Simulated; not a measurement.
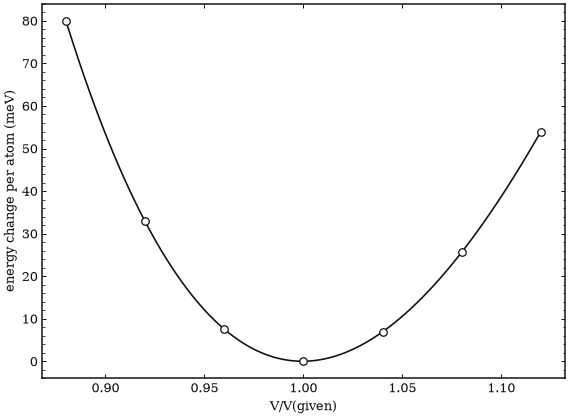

The plot gives the computed energy change per atom against V/V(given) for B, space group Fm-3m (No. 225).

Structure:
```
B
1.0
     0.00000    1.44791    1.44791
     1.44791    0.00000    1.44791
     1.44791    1.44791    0.00000
B
1
Direct
  0.00000 0.00000 0.00000
```

How it was computed, with an electronic-structure code: plane-wave DFT, scalar-relativistic PAW made under PBE with cores redone for the functional, no dispersion; the given relaxed cell is scaled uniformly, energy at zero smearing counts from the unscaled cell, pressure at the given Fermi-Dirac smearing is positive in compression. Level: BLYP, no spin polarisation.

- wave cutoff: 420 eV
- smearing width: 0.1 eV
- k mesh: 21×21×21

V(given) is 6.07 Å³/atom.

This calculation gives: equilibrium volume 6.07 Å³/atom and bulk modulus 238 GPa.

Now the level changes from BLYP to revPBE, each curve being scaled from that level's own relaxed cell. How do these quantities change?

The equilibrium volume falls from 6.07 to 5.96 Å³/atom (−1.8 %) and the bulk modulus rises from 238 to 264 GPa (+11 %).

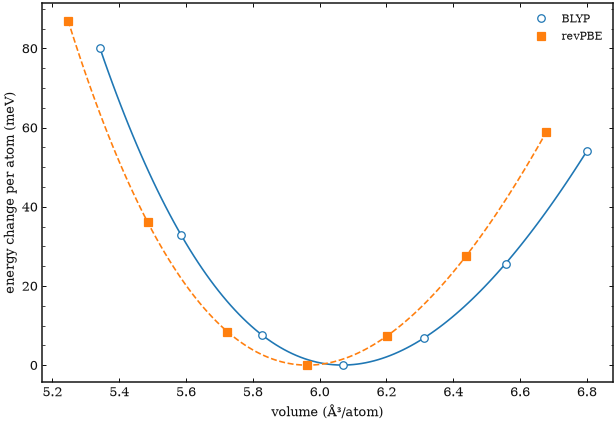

The two results together.

V0 and the bulk modulus come from third-order Birch–Murnaghan fits.

Wall time of the runs: revPBE equation of state (7 runs), 0.46 to 0.67 s each on 2 threads of Arm Neoverse V2; BLYP equation of state (7 runs), 0.79 to 1.2 s each on 2 threads of Intel Xeon Platinum 8259CL (Skylake/Cascade Lake). This isn't a like-for-like benchmark. The hosts were shared with other jobs. The program was a development build.
